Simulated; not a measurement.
## Run report: EuMnBi₂, single-point calculation (part 1 of 2)

EuMnBi₂ (8 atoms in the cell), computed with DFT PBE+U, scalar-relativistic, plane waves, PAW, Ueff = 6 eV on Eu f, spin-polarised.

Figures and captions count atoms from 1; the log counts them from 0 in places.

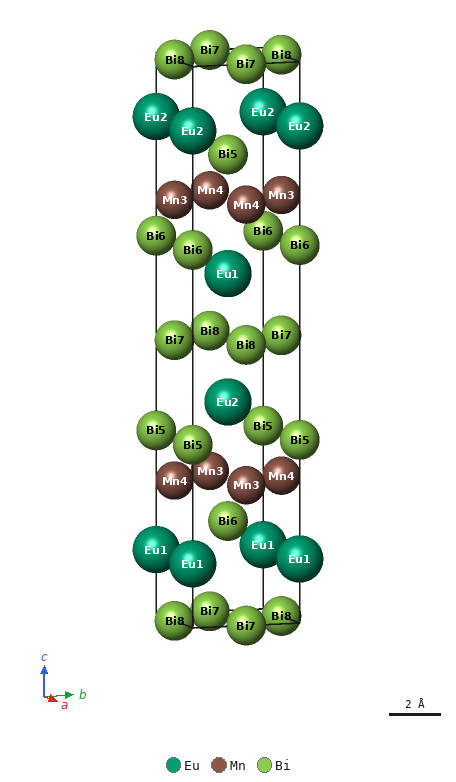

*The structure (spheres-only view of the cell 2 times as large as that of the calculation, set on its symmetry axes, seen slightly off an axis; atoms are numbered from 1 in the order of the input).*

## Key numbers

```json
{"quantity": "outcome", "value": "converged"}
{"quantity": "space group (tolerance 0.01 Å)", "value": "I4/mmm (139)"}
{"quantity": "electrons treated", "value": "124"}
{"quantity": "free energy", "value": "−74918.5776 eV"}
{"quantity": "Fermi energy", "value": "11.273 eV"}
{"quantity": "gap on the k-point mesh", "value": "none (metallic)"}
{"quantity": "net moment of the cell", "value": "22.22 μB"}
{"quantity": "integrated absolute moment", "value": "22.85 μB"}
{"quantity": "pressure", "value": "1.30 GPa"}
{"quantity": "largest force (length of the vector)", "value": "0.350 eV/Å"}
{"quantity": "hardware", "value": "8 threads of Intel Xeon @ 2.50GHz (Skylake/Cascade Lake), 32 GiB of memory available, shared host"}
{"quantity": "wall time", "value": "18 s (CPU time 1.8 min)"}
{"quantity": "peak memory", "value": "2 GiB"}
```

DFT+U on an f shell has many self-consistent states, and spin–orbit coupling is left out here.

## The input
```yaml
crystal:
  lattice:
    - [-2.256, 2.256, 11.307]
    - [2.256, -2.256, 11.307]
    - [2.256, 2.256, -11.307]
  atoms:
    - { symbol: Eu, position: [0.1143, 0.1143, 0.0], spin: 7.0 }
    - { symbol: Eu, position: [0.8857, 0.8857, 0.0], spin: 7.0 }
    - { symbol: Mn, position: [0.75, 0.25, 0.5], spin: 3.5 }
    - { symbol: Mn, position: [0.25, 0.75, 0.5], spin: 3.5 }
    - { symbol: Bi, position: [0.3265, 0.3265, 0.0] }
    - { symbol: Bi, position: [0.6735, 0.6735, 0.0] }
    - { symbol: Bi, position: [0.5, 0.0, 0.5] }
    - { symbol: Bi, position: [0.0, 0.5, 0.5] }
basis:
  ecutwfc: 420
  ecutrho_ratio: 4
kpoints:
  mp_grid: { grid: [6, 6, 6] }
hamiltonian:
  xc: pbe
  hubbard: { sites: [{ species: Eu, l: f, u_eff: 6.0 }] }
scf:
  occupations: { method: gaussian, width: 0.05 }
  lower_state_search: "off"
output:
  forces: true
  stress: true
  eigenvalues: true
  populations: true
  hubbard: { sites: [{ species: Eu, l: f }] }
magnetization:
  spin_polarized: true
checkpoint:
  read: start.run
  write: ck
  compress: false
  write_wavefunctions: false
  write_every: 100000
```

Command:
```bash
dft run input.yaml --threads 8 --pin off --max-ram 22528MiB --backend cpu --events-out ev --progress --plain --runs-dir out
```

## Output
```
basis.fft_grid_basis auto: the FFT boxes are laid along the combinations [[1, 0, 1], [0, 1, 1], [0, 0, 1]] of the cell's own vectors, 4.512, 4.512 and 11.749 Å long. The dense box has 32×32×80 points. Along the cell's own vectors, as sized, it would have 80×80×80, 6.25 times as many. Of the 16 symmetry operations that the crystal satisfies within crystal.symmetry.tolerance (time reversal apart; of a slab, those that keep its plane) the dense box along the cell's own vectors carries 16, and the one as laid loses 12 of those. basis.fft_grid_basis: typed keeps the cell's own vectors: state it where this run's energies or levels are differenced outside the engine with another run's, or held beside a run that keeps those vectors.
Eu: projections on atomic orbitals take those of the free atom [Kr 4d10] 4f7 5s2 5p6 5d0 6s2, of charge +0.00 (hamiltonian.pseudopotentials.projection_atoms); the dataset's partial waves leave at most 1.0e-3 of an orbital's norm unspanned inside its sphere
Mn: projections on atomic orbitals take those of the free atom [Ne] 3s2 3p6 3d5 4s2, of charge +0.00 (hamiltonian.pseudopotentials.projection_atoms); the dataset's partial waves leave at most 9.0e-7 of an orbital's norm unspanned inside its sphere
Bi: projections on atomic orbitals take those of the free atom [Xe 4f14] 5d10 6s2 6p3, of charge +0.00 (hamiltonian.pseudopotentials.projection_atoms); the dataset's partial waves leave at most 4.7e-5 of an orbital's norm unspanned inside its sphere
Engine: dft, x86_64-unknown-linux-gnu
Pseudopotentials: kind: paw
Pseudopotential: Eu, paw, valence charge 17, recommended cutoff 420 eV (normal), Eu.paw
Pseudopotential: Mn, paw, valence charge 15, recommended cutoff 420 eV (normal), Mn.paw
Pseudopotential: Bi, paw, valence charge 15, recommended cutoff 420 eV (normal), Bi.paw
Functional definition: PBE
  parameter kappa = 0.804
  parameter beta = 0.06672455060314922
  exchange = pbe_x(kappa = kappa, mu = beta*pi^2/3)
  correlation = pbe_c(beta = beta)
Crystal: 8 atoms, lattice volume = 230.190 Å³
Basis set: ecut = 420 eV, 4525 PW (Γ), FFT grids on a1+a3, a2+a3, a3, exchange–correlation on 64×64×160 points (8 copies of the dense FFT grid, shifted against one another)
Bands: 87, of which v1, the nominal top of the filled ones, is band 62 counted from 1 (61 counted from 0)
Symmetry: 16 space group operations
Space group: I4/mmm (ITA 139), of the structure as read, at distance tolerance 6.1e-5 Å
Magnetic group: BNS 139.531 (UNI 1191), of the structure as read, at distance tolerance 6.1e-5 Å
k-points: 30 of 216
Non-local potential: Eu, projectors of the file, l = 0: 3, l = 1: 2, l = 2: 2, l = 3: 3
Non-local potential: Mn, projectors of the file, l = 0: 3, l = 1: 2, l = 2: 3, l = 3: 1
Non-local potential: Bi, projectors of the file, l = 0: 2, l = 1: 2, l = 2: 2, l = 3: 2
PAW form: soft (Blöchl's): semilocal exchange-correlation on the pseudo side does not see the compensation charge
PAW one-centre angular grid: Eu, 590 points (default); XC on 64 Gauss nodes
PAW one-centre angular grid: Mn, 590 points (default); XC on 64 Gauss nodes
PAW one-centre angular grid: Bi, 590 points (default); XC on 64 Gauss nodes
Initial density: read from a saved state, or passed on in memory by an earlier SCF of this step, an earlier step, the calling program or the single point that the run made first
Starting moments: Σ|m| = 21 μB on 4 of 8 sites; this step starts from the density that it was given
Initial wavefunctions: pseudopotential atomic-orbital guess
Functional: x = pbe(κ = 0.804, μ = 0.2195149727645171), c = pbe(β = 0.06672455060314922)
iter 1 solved again at ethr=3.55e-5 eV; its pass at ethr=3.10e-3 eV (dr2=4.40e-2 eV) is discarded
SCF iter   1: F=—  HF=-74918.578223 eV  |F-HF|=—  |Δ(HF+E_count)|=         —  Δρ=2.40e-3 (↑1.02e-3 ↓2.40e-3)  dr2=4.74e-2  dr2_m=4.16e-3  M=22.203 μB ∫|m|=22.802 μB  β_m=0.30  ethr=3.55e-5  ⟨swp⟩=2.8  Hψ=29816  notcnv=0
preconditioner: auto → Kerker (q_TF=auto, 2.461 Å⁻¹)  [metal: Δε(μ)=0.003 eV  Ē_g=16.671 eV  σ=0.050 eV  W_gap=0.03  n_scr=60 (ndim 8)  ℏωp=25.0 eV  f_vac=0.000  D(μ)=5.33/eV (n_scr^D=42)]
spin=Collinear: Kerker preconditioning applied to the charge; magnetization (m = ρ↑ − ρ↓) channel mixes plain (no charge-response kernel on spin).
SCF iter   2: F=—  HF=-74918.578222 eV  |F-HF|=—  |Δ(HF+E_count)|=   1.38e-6  Δρ=1.55e-3 (↑1.02e-3 ↓1.55e-3)  dr2=2.12e-2  dr2_m=2.05e-3  M=22.215 μB ∫|m|=22.824 μB  β_m=0.53  ethr=3.55e-5  ⟨swp⟩=1.6  Hψ=5674  notcnv=0
SCF iter   3: F=—  HF=-74918.579423 eV  |F-HF|=—  |Δ(HF+E_count)|=   1.20e-3  Δρ=1.34e-3 (↑7.15e-4 ↓1.34e-3)  dr2=2.98e-2  dr2_m=3.83e-4  M=22.178 μB ∫|m|=22.795 μB  β_m=0.45  ethr=1.71e-5  ⟨swp⟩=2.1  Hψ=7749  notcnv=0
SCF iter   4: F=—  HF=-74918.577666 eV  |F-HF|=—  |Δ(HF+E_count)|=   1.76e-3  Δρ=3.28e-4 (↑3.28e-4 ↓3.24e-4)  dr2=2.90e-3  dr2_m=1.33e-4  M=22.201 μB ∫|m|=22.824 μB  β_m=0.73  ethr=1.71e-5  ⟨swp⟩=1.9  Hψ=6171  notcnv=0
SCF iter   5: F=—  HF=-74918.577501 eV  |F-HF|=—  |Δ(HF+E_count)|=   1.65e-4  Δρ=2.96e-4 (↑2.96e-4 ↓9.07e-5)  dr2=7.00e-4  dr2_m=2.86e-5  M=22.215 μB ∫|m|=22.833 μB  β_m=0.64  ethr=2.34e-6  ⟨swp⟩=2.1  Hψ=7298  notcnv=0
SCF iter   6: F=—  HF=-74918.577421 eV  |F-HF|=—  |Δ(HF+E_count)|=   8.03e-5  Δρ=1.04e-4 (↑1.04e-4 ↓7.04e-5)  dr2=4.83e-5  dr2_m=7.37e-6  M=22.224 μB ∫|m|=22.840 μB  β_m=0.62  ethr=5.65e-7  ⟨swp⟩=2.1  Hψ=6719  notcnv=0
SCF iter   7: F=—  HF=-74918.577583 eV  |F-HF|=—  |Δ(HF+E_count)|=   1.62e-4  Δρ=3.10e-5 (↑2.69e-5 ↓3.10e-5)  dr2=1.62e-5  dr2_m=4.75e-7  M=22.224 μB ∫|m|=22.841 μB  β_m=0.73  ethr=3.90e-8  ⟨swp⟩=2.0  Hψ=7506  notcnv=0
SCF iter   8: F=—  HF=-74918.577582 eV  |F-HF|=—  |Δ(HF+E_count)|=   8.72e-7  Δρ=1.88e-5 (↑9.29e-6 ↓1.88e-5)  dr2=5.70e-6  dr2_m=9.46e-8  M=22.224 μB ∫|m|=22.841 μB  β_m=0.87  ethr=1.31e-8  ⟨swp⟩=2.0  Hψ=6489  notcnv=0
SCF iter   9: F=—  HF=-74918.577582 eV  |F-HF|=—  |Δ(HF+E_count)|=   4.15e-7  Δρ=4.03e-6 (↑3.98e-6 ↓4.03e-6)  dr2=5.80e-7  dr2_m=1.37e-8  M=22.224 μB ∫|m|=22.841 μB  β_m=0.93  ethr=4.60e-9  ⟨swp⟩=1.8  Hψ=5581  notcnv=0
SCF iter  10: F=—  HF=-74918.577582 eV  |F-HF|=—  |Δ(HF+E_count)|=   1.80e-8  Δρ=3.51e-6 (↑2.70e-6 ↓3.51e-6)  dr2=1.71e-7  dr2_m=2.21e-9  M=22.224 μB ∫|m|=22.841 μB  β_m=0.91  ethr=4.68e-10  ⟨swp⟩=2.0  Hψ=6755  notcnv=0
SCF iter  11: F=-74918.577582 eV  HF=-74918.577582 eV  |F-HF|=3.79e-8  |Δ(HF+E_count)|=   5.18e-9  Δρ=1.84e-6 (↑1.84e-6 ↓1.37e-6)  dr2=4.22e-8  dr2_m=3.36e-10  M=22.224 μB ∫|m|=22.841 μB  ethr=8.06e-11  ⟨swp⟩=6.0  Hψ=17654  notcnv=0
SCF 1 converged in 11 iterations: F = -74918.577582 eV  dr2 = 4.22e-8
  greatest PAW one-centre occupation: 1.003 electrons in one spin orbital (limit 2), on the Mn atom at site 3 (counted from 0), in its partial waves of l = 1
```

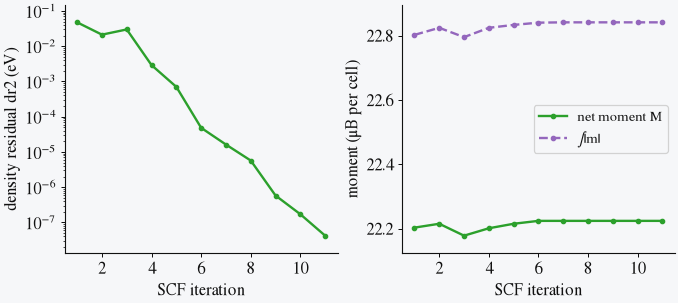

*Convergence of the self-consistent field: density residual dr2 and magnetic moment against the SCF iteration.*

The residual falls almost steadily, with no more than small rises. The net moment stays at 22.2 μB per cell.

```
WARN: this result may not be the lowest state: it starts from a saved state, and a run that led to that state saw a lower one. See that run's warnings
SCF converged after 11 iterations
Magnetization: 22.2242 μB (73.1121 up, 50.8879 down)
Absolute magnetization: 22.8537 μB (∫|ρ↑−ρ↓|, with the PAW one-centre terms)
Spin contamination: 0.3546 ħ² per cell (⟨S²⟩ above its minimum at these occupations)
Per-site moments (μB) at R_I (Å): [(6.968516408331402, 1.4152191901255642), (6.9685164083313955, 1.4152191901255646), (3.8932631730435605, 1.1727147680872683), (3.893263173043561, 1.1727147680872683), (-0.05686209369017686, 1.1727147680872683), (-0.056862093690177626, 1.1727147680872687), (-0.04570867783942318, 1.3160671411444023), (-0.045708677839424276, 1.3160671411444023)]
Free energy (F): -74918.577582 eV
Harris-Foulkes:  -74918.577582 eV  (|F-HF|=3.79e-8)
Internal energy: -74918.572190 eV  (E = F + TS)
E sigma→0 (E₀):  -74918.574886 eV
Entropy (-TS):   -0.005391 eV (-0.674 meV/atom)
Fermi energy:    11.272532 eV
--- Per-component energies (eV) ---
  E_band       = -947.399729
  E_kinetic    = 2517.731104
  E_local      = -15267.439149  (includes V_loc(G=0)·N_el)
  E_nonlocal   = 3695.734012
  E_hartree    = 5815.236195
  E_xc         = -1179.903793
  E_vxc        = -1265.353393  (∫ρ·V_xc dr)
  E_hubbard    = 0.213381  (on-site DFT+U / exact-exchange correction)
  E_vhub       = -41.466212  (the Hubbard potential's part of the band-sum identity)
  E_paw        = -58050.706920  (= ΣΔE_a)
  E_vpaw       = -2217.060047  (= ΣTr[D̂ρ^β])
  E_aug_tail   = -0.001782  (compensation charges beyond the density's cutoff)
  E_ewald      = -12449.435239
  E_smearing   = -0.005391  (= −TS)
  E_closure    = 0.000000  (closes the sum)
  Σ components = -74918.577582   (vs F -74918.577582, Δ=0.00e0)
--- Forces (eV/Å), atoms counted from 1 ---
  atom   1  Eu     0.00000000    -0.00000000     0.34998016
  atom   2  Eu     0.00000000     0.00000000    -0.34998016
  atom   3  Mn     0.00000000    -0.00000000     0.00000000
  atom   4  Mn     0.00000000    -0.00000000     0.00000000
  atom   5  Bi    -0.00000000    -0.00000000    -0.01312193
  atom   6  Bi    -0.00000000    -0.00000000     0.01312193
  atom   7  Bi     0.00000000     0.00000000    -0.00000000
  atom   8  Bi     0.00000000     0.00000000    -0.00000000
  max |Σ_I F_I| component: 4.01e-18 eV/Å
--- Stress (GPa, compression-positive) ---
        1.721717      -0.000000       0.000000
       -0.000000       1.721717      -0.000000
        0.000000       0.000000       0.461423
  P = ⅓ Tr σ = 1.3016 GPa (13.016 kbar)
--- Band table (eV; the first three rows and the last of 60) ---
```
